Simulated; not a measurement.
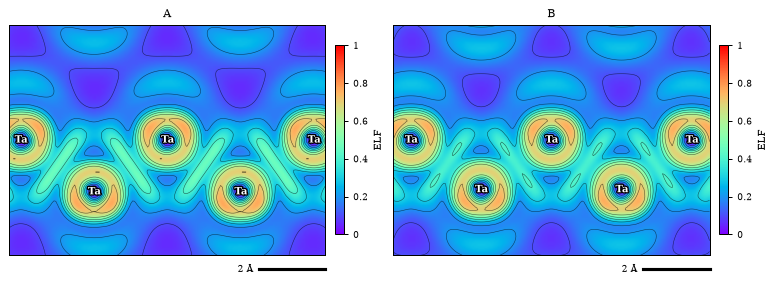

Ta. The electron localisation function of two cells that differ in size, on the (101̄) plane of each (indices in the axes of the calculation cell), at one length scale and on one colour scale; one has 26.3 and the other 29.9 Å³ an atom.

Computed with an electronic-structure code, DFT, BLYP, plane waves (420 eV) with PAW, scalar-relativistic.

The larger cell:

```
Ta
1.0
     0.00000    3.10270    3.10270
     3.10270    0.00000    3.10270
     3.10270    3.10270    0.00000
Ta
2
Direct
  0.12500 0.12500 0.12500
  0.87500 0.87500 0.87500
```

The smaller cell: a = 4.205 Å, b = 4.205 Å, c = 4.205 Å, α = 60.00°, β = 60.00°, γ = 60.00°.

Q: Which is the denser cell? Describe the effect of the change.

A: Panel B is the smaller cell, by 12 % in volume. From the larger cell to the smaller, the shortest Ta–Ta contact goes from 2.69 to 2.57 Å, and the density at its midpoint from 0.46 to 0.53 e/Å³, the ELF there from 0.45 to 0.40; the pressure goes from 0.0 to 10 GPa.

Run times: two timed runs behind this (BLYP equation of state; inputs of 2 atoms) took 1.4 s of wall time each, on 2 threads of Intel Xeon Platinum 8375C (Ice Lake). The hosts were shared, and the program was a development build.
